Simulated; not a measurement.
# Run report: AgBr, band-structure calculation

- system: AgBr (I4/mmm, 2 atoms in the cell)
- method: DFT, PBE, plane waves, PAW, no spin polarisation

The structure was built on a prototype by a generator. The geometry comes from this level: r2SCAN (a point of a series of strains). It belongs to a series of runs on one base structure; here: uniaxial_x strain -1.5%. Figures and captions count atoms from 1; the log counts them from 0 in places.

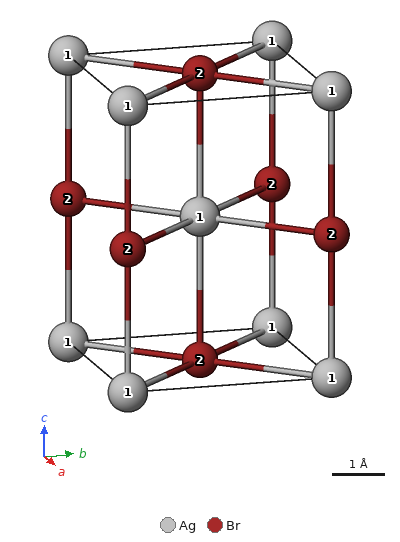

Figure 1. The structure as given in the input (ball-and-stick view of the cell 2 times as large as that of the calculation, set on its symmetry axes, seen slightly off an axis; atoms are numbered from 1 in the order of the input). Near neighbours in the crystal (not all of them lie inside the picture): Ag has 6 Br at 2.85 to 2.89 Å; Br has 6 Ag at 2.85 to 2.89 Å.

Results in brief

```tsv
quantity	value
outcome	converged
space group (tolerance 0.01 Å)	I4/mmm (139)
electrons treated	26
free energy	−10374.3534 eV
Fermi energy	8.443 eV
band gap	0.63 eV
pressure	1.93 GPa
largest force (length of the vector)	under 0.001 eV/Å
hardware	2 threads of an Arm (aarch64) CPU, shared host
wall time	1.4 s (CPU time 2.7 s)
peak memory	0.33 GiB
```

The input
```yaml
crystal:
  lattice:
    - [0.0, 2.8927333559, 2.8927333559]
    - [2.8493423555, 0.0, 2.8927333559]
    - [2.8493423555, 2.8927333559, 0.0]
  atoms:
    - { symbol: Ag, position: [0.0, 0.0, 0.0] }
    - { symbol: Br, position: [0.5, 0.5, 0.5] }
kpoints:
  mp_grid: { grid: [8, 8, 8] }
  band_path:
    path:
      - [0.0, 0.0, 0.0]
      - [0.5, 0.0, 0.5]
      - [0.625, 0.25, 0.625]
      - [0.375, 0.375, 0.75]
      - [0.5, 0.5, 0.5]
      - [0.5, 0.25, 0.75]
      - [0.0, 0.0, 0.5]
    npoints: 1
hamiltonian:
  xc: pbe
scf:
  occupations: { method: fermi_dirac, width: 0.02 }
  n_extra_bands: 4
output:
  forces: true
  stress: true
  eigenvalues: true
  write_density: true
  write_potential: true
  elf: true
  volumetric_format: npy
```

Launch command:
```bash
dft run input.yaml --threads 2 --pin off --max-ram 2211MiB --backend cpu --events-out ev --progress --plain --runs-dir out
```

What the program printed
```
scf.n_extra_bands = 4 over 13 filled bands (N_el = 26.0): the run solves 17 bands
Engine: dft, aarch64-unknown-linux-gnu
Pseudopotentials: kind: paw
Pseudopotential: Ag, paw, valence charge 19, recommended cutoff 420 eV (normal), Ag.paw
Pseudopotential: Br, paw, valence charge 7, recommended cutoff 420 eV (normal), Br.paw
Functional definition: PBE
  parameter kappa = 0.804
  parameter beta = 0.06672455060314922
  exchange = pbe_x(kappa = kappa, mu = beta*pi^2/3)
  correlation = pbe_c(beta = beta)
Crystal: 2 atoms, lattice volume = 47.686 Å³
Basis set: ecut = 420 eV, 925 PW (Γ), exchange–correlation on 60×60×60 points (8 copies of the dense FFT grid, shifted against one another)
Bands: 17, of which v1, the nominal top of the filled ones, is band 13 counted from 1 (12 counted from 0)
Symmetry: 16 space group operations
Space group: I4/mmm (ITA 139), of the structure as read, at distance tolerance 3.6e-5 Å
k-points: 59 of 512
Non-local potential: Ag, projectors of the file, l = 0: 3, l = 1: 2, l = 2: 2, l = 3: 1
Non-local potential: Br, projectors of the file, l = 0: 2, l = 1: 2, l = 2: 2
PAW form: soft (Blöchl's): semilocal exchange-correlation on the pseudo side does not see the compensation charge
PAW one-centre angular grid: Ag, 590 points (default); XC on 64 Gauss nodes
PAW one-centre angular grid: Br, 110 points (default); XC on 64 Gauss nodes
Initial density: superposition of atomic densities (neutral atoms: chi_scale 0, normalization atom), corrected by the library's trained network
Initial wavefunctions: pseudopotential atomic-orbital guess
Functional: x = pbe(κ = 0.804, μ = 0.2195149727645171), c = pbe(β = 0.06672455060314922)
SCF iter   1: F=—  HF=-10374.351575 eV  |F-HF|=—  |Δ(HF+E_count)|=         —  Δρ=3.68e-4  dr2=4.04e-5  ethr=1.77e-3  ⟨swp⟩=5.2  Hψ=5014  notcnv=0
preconditioner: auto → none  [insulator: Δε(μ)=0.627 eV  Ē_g=10.567 eV  σ=0.020 eV  W_gap=1.00  n_scr=14 (ndim 8)  ℏωp=22.8 eV  f_vac=0.022  D(μ)=0.00/eV (n_scr^D=0)  ε∞_Penn≈5.7]
SCF iter   2: F=—  HF=-10374.353328 eV  |F-HF|=—  |Δ(HF+E_count)|=   1.75e-3  Δρ=2.42e-4  dr2=1.41e-5  ethr=1.55e-7  ⟨swp⟩=4.4  Hψ=3285  notcnv=0
SCF iter   3: F=—  HF=-10374.353350 eV  |F-HF|=—  |Δ(HF+E_count)|=   2.22e-5  Δρ=1.19e-4  dr2=4.74e-6  ethr=5.44e-8  ⟨swp⟩=2.0  Hψ=1729  notcnv=0
SCF iter   4: F=—  HF=-10374.353354 eV  |F-HF|=—  |Δ(HF+E_count)|=   3.62e-6  Δρ=3.57e-5  dr2=1.85e-7  ethr=1.82e-8  ⟨swp⟩=2.0  Hψ=1470  notcnv=0
iter 5 did not close the SCF: its close was put off for the readings that it lacked (scf_convergence_deferred on its scf_iter line)
SCF iter   5: F=-10374.353355 eV  HF=-10374.353355 eV  |F-HF|=5.28e-9  |Δ(HF+E_count)|=   1.30e-6  Δρ=6.74e-6  dr2=1.73e-8  ethr=7.13e-10  ⟨swp⟩=2.0  Hψ=1534  notcnv=0
SCF iter   6: F=-10374.353355 eV  HF=-10374.353355 eV  |F-HF|=1.25e-9  |Δ(HF+E_count)|=   1.26e-8  Δρ=1.14e-6  dr2=2.95e-10  ethr=6.65e-11  ⟨swp⟩=6.0  Hψ=5908  notcnv=0
SCF 1 converged in 6 iterations: F = -10374.353355 eV  dr2 = 2.95e-10
  greatest PAW one-centre occupation: 1.000 electrons in one spin orbital (limit 2), on the Ag atom at site 0 (counted from 0), in its partial waves of l = 0
NSCF: frozen V_eff on 7 k-points
SCF converged after 6 iterations
Free energy (F): -10374.353355 eV
Harris-Foulkes:  -10374.353355 eV  (|F-HF|=1.25e-9)
Internal energy: -10374.353355 eV  (E = F + TS)
E sigma→0 (E₀):  -10374.353355 eV
Fermi energy:    8.442920 eV
--- Per-component energies (eV) ---
  E_band       = -364.414275
  E_kinetic    = 661.558446
  E_local      = -3337.715447  (includes V_loc(G=0)·N_el)
  E_nonlocal   = 153.894840
  E_hartree    = 1461.019417
  E_xc         = -447.468260
  E_vxc        = -335.956151  (∫ρ·V_xc dr)
  E_paw        = -6152.080769  (= ΣΔE_a)
  E_vpaw       = -428.235998  (= ΣTr[D̂ρ^β])
  E_aug_tail   = 0.000315  (compensation charges beyond the density's cutoff)
  E_ewald      = -2713.561898
  E_smearing   = -0.000000  (= −TS)
  E_closure    = 0.000000  (closes the sum)
  Σ components = -10374.353355   (vs F -10374.353355, Δ=0.00e0)
--- Forces (eV/Å), atoms counted from 1 ---
  atom   1  Ag     0.00000000     0.00000000     0.00000000
  atom   2  Br     0.00000000    -0.00000000    -0.00000000
  max |Σ_I F_I| component: 1.38e-30 eV/Å
--- Stress (GPa, compression-positive) ---
        2.275509       0.000000       0.000000
        0.000000       1.754412       0.000000
        0.000000      -0.000000       1.754412
  P = ⅓ Tr σ = 1.9281 GPa (19.281 kbar)
--- Band table (eV; the first three rows and the last of 59) ---
  k-point 0: bands = ["-82.0017", "-45.5342", "-45.5314", "-45.5314", "-6.9636", "5.2924", "5.2924", "5.2984", "5.3081", "5.3266", "6.1244", "6.1798", "6.1798", "8.7424", "17.9780", "17.9780", "18.0260"]
  k-point 1: bands = ["-82.0017", "-45.5344", "-45.5315", "-45.5314", "-6.9041", "4.8912", "4.9230", "4.9595", "5.3379", "5.3549", "5.8152", "6.6210", "6.6258", "9.5842", "16.6494", "17.5507", "17.6869"]
  k-point 2: bands = ["-82.0016", "-45.5347", "-45.5319", "-45.5315", "-6.7540", "3.9628", "4.3818", "4.4205", "5.4461", "5.4546", "5.7826", "7.2917", "7.3272", "10.9375", "15.2191", "16.2179", "16.4028"]
  k-point 58: bands = ["-82.0016", "-45.5349", "-45.5324", "-45.5324", "-6.4659", "3.8232", "4.1695", "4.1695", "5.7047", "5.7075", "5.8431", "5.8431", "6.5776", "11.9662", "15.2834", "15.7045", "15.7045"]
```

File bands.tsv
```
# k_distance	band_0	band_1	band_2	band_3	band_4	band_5	band_6	band_7	band_8	band_9	band_10	band_11	band_12	band_13	band_14	band_15	band_16
# fermi_ev = 8.442920
# lock_threshold_ev = 1e-6
# [0, 0, 0] at k_distance = 0.000000
# [0.5, 0, 0.5] at k_distance = 1.086029
# [0.625, 0.25, 0.625] at k_distance = 1.472933
# [0.375, 0.375, 0.75] at k_distance = 2.144756
# [0.5, 0.5, 0.5] at k_distance = 2.811509
# [0.5, 0.25, 0.75] at k_distance = 3.579448
# [0, 0, 0.5] at k_distance = 4.347386
# levels_relative_to = fermi_ev
# free_energy_ev = -10374.353355
# largest_residual_norms_ev = 9.094e-4 1.037e-3 9.740e-4 1.141e-3 4.953e-4 1.606e-3 1.733e-3 1.550e-3 1.691e-3 1.709e-3 1.815e-3 1.623e-3 1.331e-3 6.786e-4 1.740e-3 1.769e-3 1.989e-3
0.000000	-90.444585	-53.977168	-53.974286	-53.974286	-15.406539	-3.150547	-3.150547	-3.144570	-3.134801	-3.116290	-2.318554	-2.263088	-2.263088	0.299508	9.535046	9.535046	9.583081
1.086029	-90.444541	-53.977860	-53.975766	-53.974873	-14.944947	-4.591948	-3.412697	-3.213244	-3.112178	-2.989524	-2.738538	-2.733413	-2.641451	1.250127	6.726816	8.607205	10.519426
1.472933	-90.444542	-53.977966	-53.975524	-53.974968	-14.920505	-4.548040	-4.450014	-4.130015	-2.994126	-2.784495	-2.561175	-2.370273	-1.545805	2.620073	6.473179	7.796449	8.815998
2.144756	-90.444542	-53.977966	-53.975524	-53.974968	-14.920505	-4.548040	-4.450014	-4.130015	-2.994126	-2.784495	-2.561175	-2.370273	-1.545805	2.620073	6.473179	7.796449	8.815998
2.811509	-90.444553	-53.978063	-53.975225	-53.974554	-14.967134	-5.582844	-4.525111	-4.478217	-2.840683	-2.836407	-2.499595	-0.422371	-0.329867	3.382101	6.173257	6.335694	6.481652
3.579448	-90.444540	-53.977849	-53.975314	-53.975314	-14.908841	-4.619729	-4.273432	-4.273432	-2.738248	-2.735397	-2.599842	-2.599842	-1.865369	3.523319	6.840510	7.261560	7.261560
4.347386	-90.444553	-53.978063	-53.975225	-53.974554	-14.967134	-5.582844	-4.525111	-4.478217	-2.840683	-2.836407	-2.499595	-0.422371	-0.329867	3.382101	6.173257	6.335694	6.481652
```

File rho_z.tsv
```
# z_ang	rho[e/angstrom^3]
# format = dft-planar-average/11
# lattice	0.000000000	2.892733356	2.892733356
# lattice	2.849342356	0.000000000	2.892733356
# lattice	2.849342356	2.892733356	0.000000000
# sites	2
# site	47	0.000000000	0.000000000	0.000000000
# site	35	2.849342356	2.892733356	2.892733356
0.000000	1.341273e0
0.135346	1.287721e0
0.270692	1.140834e0
0.406038	9.361406e-1
0.541384	7.180129e-1
0.676729	5.263235e-1
0.812075	3.867366e-1
0.947421	3.068051e-1
1.082767	2.770745e-1
1.218113	2.775893e-1
1.353459	2.889160e-1
1.488805	2.993402e-1
1.624151	3.043685e-1
1.759497	3.044203e-1
1.894842	3.026661e-1
2.030188	3.018112e-1
2.165534	3.026661e-1
2.300880	3.044203e-1
2.436226	3.043685e-1
2.571572	2.993402e-1
2.706918	2.889160e-1
2.842264	2.775893e-1
2.977610	2.770745e-1
3.112955	3.068051e-1
3.248301	3.867366e-1
3.383647	5.263235e-1
3.518993	7.180129e-1
3.654339	9.361406e-1
3.789685	1.140834e0
3.925031	1.287721e0
```

File v_z.tsv
```
# z_ang	v_es[eV]	v_tot[eV]
# format = dft-planar-average/11
# xc	pbe
# density_cutoff_ev	1680
# datasets	Ag=:simpson_from_first_knot:soft	Br=:simpson_from_first_knot:soft
# lattice	0.000000000	2.892733356	2.892733356
# lattice	2.849342356	0.000000000	2.892733356
# lattice	2.849342356	2.892733356	0.000000000
# sites	2
# site	47	0.000000000	0.000000000	0.000000000
# site	35	2.849342356	2.892733356	2.892733356
0.000000	4.510664e0	-5.846774e0
0.135346	4.619635e0	-5.702865e0
0.270692	4.937518e0	-5.285055e0
0.406038	5.434606e0	-4.637183e0
0.541384	6.055997e0	-3.837683e0
0.676729	6.728715e0	-2.985900e0
0.812075	7.369856e0	-2.186360e0
0.947421	7.763269e0	-1.672793e0
1.082767	7.618721e0	-1.749190e0
1.218113	6.819288e0	-2.558813e0
1.353459	5.523321e0	-3.991358e0
1.488805	4.091826e0	-5.705127e0
1.624151	2.827284e0	-7.341973e0
1.759497	1.870805e0	-8.658159e0
1.894842	1.282395e0	-9.499208e0
2.030188	1.083813e0	-9.787492e0
2.165534	1.282395e0	-9.499208e0
2.300880	1.870805e0	-8.658159e0
2.436226	2.827284e0	-7.341973e0
2.571572	4.091826e0	-5.705127e0
2.706918	5.523321e0	-3.991358e0
2.842264	6.819288e0	-2.558813e0
2.977610	7.618721e0	-1.749190e0
3.112955	7.763269e0	-1.672793e0
3.248301	7.369856e0	-2.186360e0
3.383647	6.728715e0	-2.985900e0
3.518993	6.055997e0	-3.837683e0
3.654339	5.434606e0	-4.637183e0
3.789685	4.937518e0	-5.285055e0
3.925031	4.619635e0	-5.702865e0
```

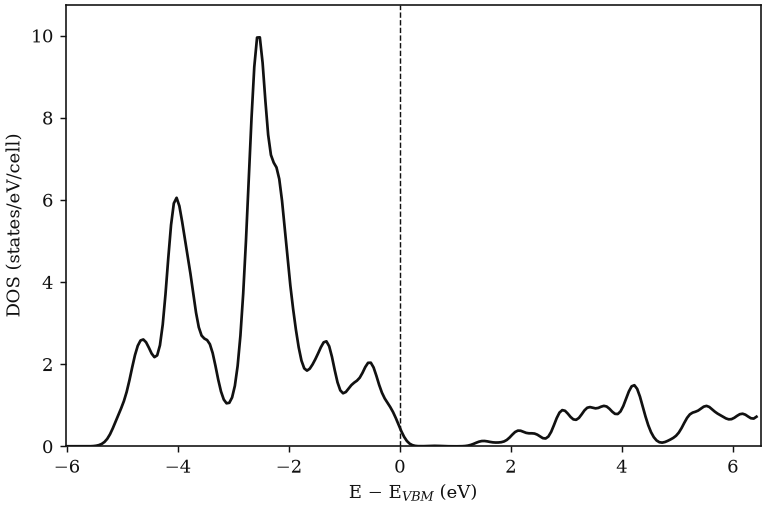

Figure 2. Density of states (the curve is built from the levels of the k mesh with Gaussians 0.3 eV wide, which also blur the band edges), with energies from the valence-band top. There is a gap of 0.63 eV on the k-point mesh. Small ripples come from the finite k-point mesh.

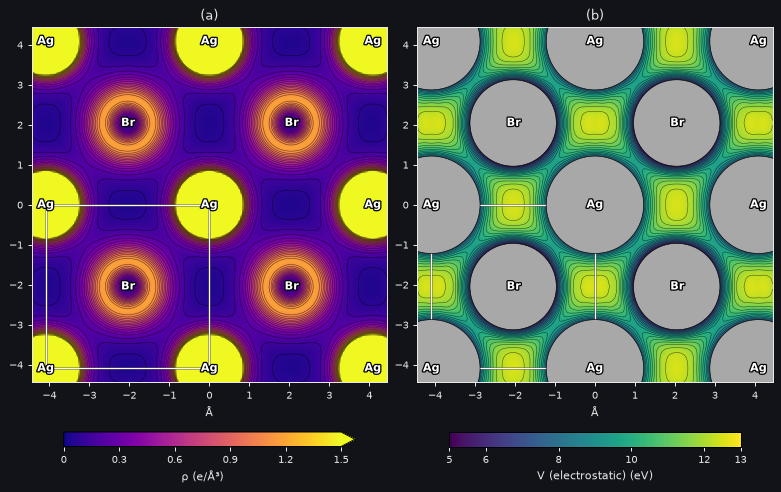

Figure 3. (a) valence charge density (pseudo); (b) electrostatic potential energy of an electron on the (001) plane of the conventional cell. Grey discs, where drawn, cover atomic cores. The plane passes through Ag and Br nuclei. Ag–Br (2.89 Å): the density is about 0.22 e/Å³ at the midpoint. Away from the nuclei the density in this plane falls to 0.05 e/Å³ at its lowest. Outside the cores the potential energy rises away from the atoms and is highest about 1.9 Å from the nearest atoms; outside the discs it spans about 7 eV, and its zero is arbitrary. Core electrons are frozen (PAW), so the fields are smoothed inside the atomic spheres.

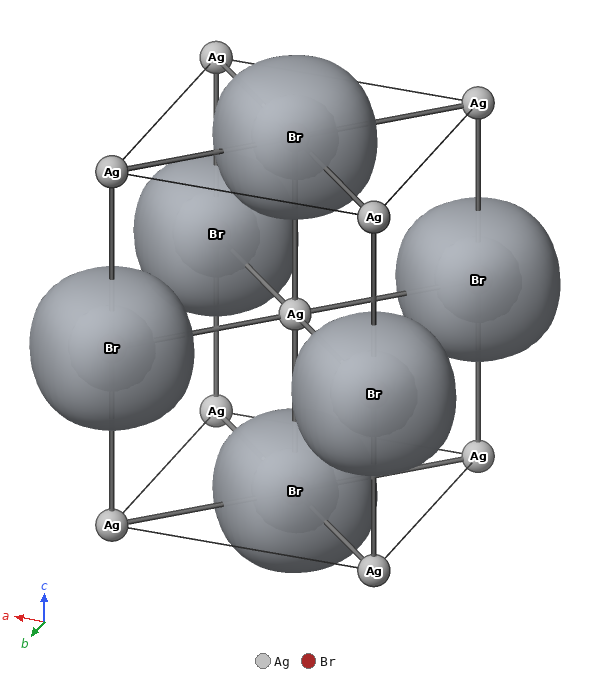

Figure 4. Isosurface of the ELF at 0.7 (grey), seen at an oblique angle. Core shells and regions of very low density are left out. Sticks mark near contacts. The outline is the cell set on symmetry axes. Profiles from the grid: Ag–Br (2.85 Å): the ELF peaks at about 0.90 in the valence shell of Br, 0.9 Å from its nucleus, and drops to about 0.10 between the two atoms (a largely ionic contact). Ag–Br (2.89 Å): the ELF peaks at about 0.90 in the valence shell of Br, 0.9 Å from its nucleus, and drops to about 0.10 between the two atoms, which marks ionic bonding with no shared pair.
